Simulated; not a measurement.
System: LaMnO3, space group Pm-3m (No. 221), 5 atoms in the cell, a structure borrowed from another compound.

```cif
data_structure
_symmetry_space_group_name_H-M 'P 1'
_symmetry_Int_Tables_number 1
_cell_length_a 4.0362
_cell_length_b 4.0362
_cell_length_c 4.0362
_cell_angle_alpha 90.000
_cell_angle_beta 90.000
_cell_angle_gamma 90.000
_cell_volume 65.75
loop_
_atom_site_label
_atom_site_type_symbol
_atom_site_fract_x
_atom_site_fract_y
_atom_site_fract_z
_atom_site_occupancy
Mn1 Mn 0.00000 0.00000 0.00000 1
O1 O 0.50000 0.00000 0.00000 1
O2 O 0.00000 0.50000 0.00000 1
O3 O 0.00000 0.00000 0.50000 1
La1 La 0.50000 0.50000 0.50000 1
```

Level of theory: DFT with r2SCAN, PAW plane waves, spin-polarised, 6×6×6 k mesh, 500 eV cutoff, Fermi-Dirac smearing of 0.027 eV.

What Bader charges does it give?

The Bader charges are La +2.20 e, Mn +1.78 e and O −1.32 e. Summed over the cell, La gives up most (2.2 e) and O takes most (4.0 e). The largest moments sit on Mn, up to 3.8 μB; the cell's net moment is 4.0 μB.

The structure was built from a prototype or by substitution, so it need not be a known phase. The cell is at −16 GPa in this functional.

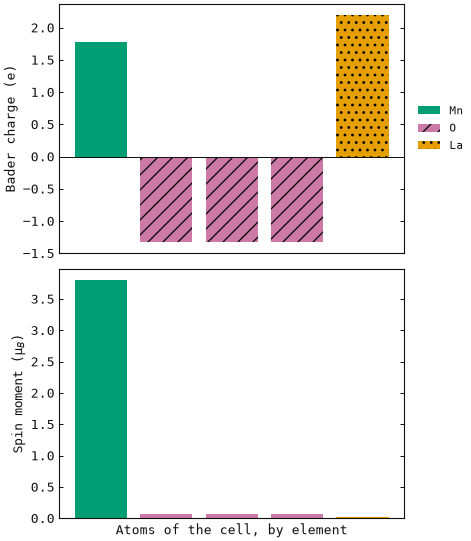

Bader charges of the atoms (positive: electrons lost), with their spin moments below.

Timing: the run behind this (5 atoms in its input) needed 54 s on one thread (processor not recorded). The program was a development build.
